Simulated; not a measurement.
Se (P3_121, No. 152): coordinates from a relaxation at fixed volume with DFT PBE, spin-orbit coupling, plane waves, PAW.

```yaml
crystal:
  lattice:
    - [4.49551, 0.00000, 0.00000]
    - [-2.24776, 3.89323, 0.00000]
    - [0.00000, 0.00000, 5.05941]
  atoms:
    - { symbol: Se, position: [0.22022, 0.00000, 0.83333] }
    - { symbol: Se, position: [0.00000, 0.22022, 0.16667] }
    - { symbol: Se, position: [0.77978, 0.77978, 0.50000] }
```

Question: What will a HAADF-like image along [101] show? The image is simulated as a sum over atoms of Z^1.7, blurred by a 0.59 Å probe (no channelling). The display is stretched by a gamma of 0.65; percentages refer to the linear signal. Shot noise was added.

Answer: The columns repeat on an oblique net of 3.36 × 4.24 Å with an angle of 113° (plane group p1). All columns are alike (Se). The shortest distance between visible columns is 0.86 Å in projection. Along the beam the structure repeats every 6.77 Å (by the cell; the image doesn't show it).

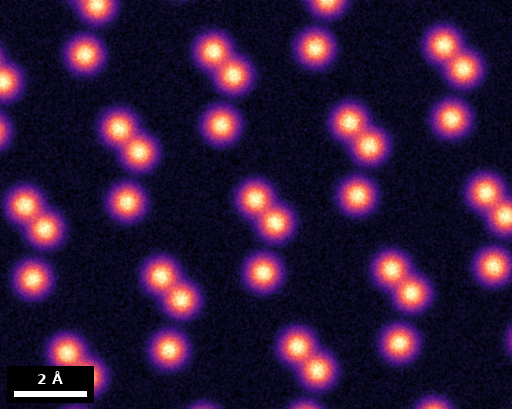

The simulated image.

A run of the PBE fixed-volume relaxation with spin-orbit coupling behind this (3 atoms in its input) took 90 s of wall time on 4 threads (processor not recorded). The program was a development build.
